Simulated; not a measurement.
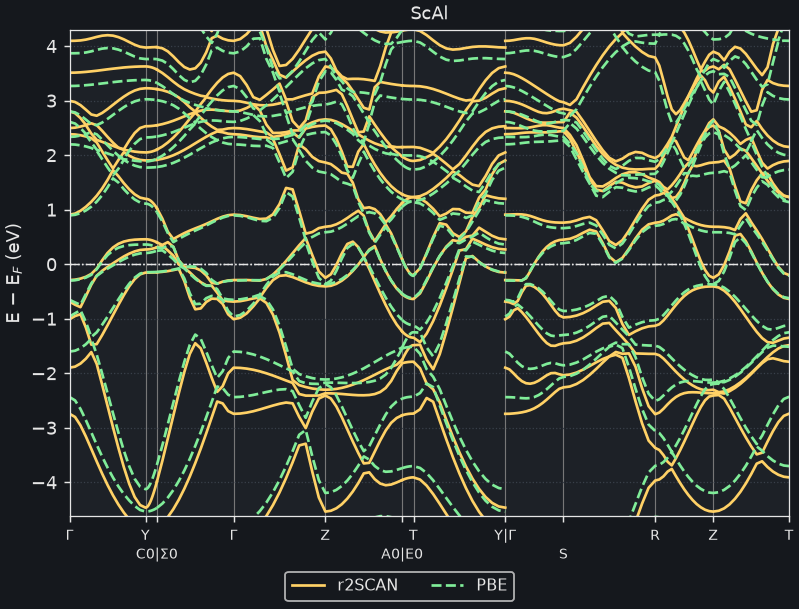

Band structures of ScAl, space group Cmmm, 4 atoms in the cell, by two methods on the same cell. Each is counted from its own Fermi level.

How do the methods compare?

Both give a metal. The 5 bands that come within 1 eV of the Fermi level differ by 0.09 eV on average and by 0.26 eV at most (between Z and A0).

Settings. r2SCAN: DFT r2SCAN, scalar-relativistic, plane waves, PAW, no spin polarisation, 10×10×14 k mesh, 500 eV cutoff, Gaussian smearing of 0.1 eV. PBE: DFT PBE, scalar-relativistic, plane waves, PAW, no spin polarisation, 10×10×14 k mesh, 420 eV cutoff, Gaussian smearing of 0.1 eV.

The structure is an invented one, so it need not be a known or stable phase.

Two timed runs behind this (inputs of 4 atoms) needed 1.7 min of wall time each, on one thread of AMD EPYC 7R43 (Zen 3). The hosts were shared, and the program was a development build.
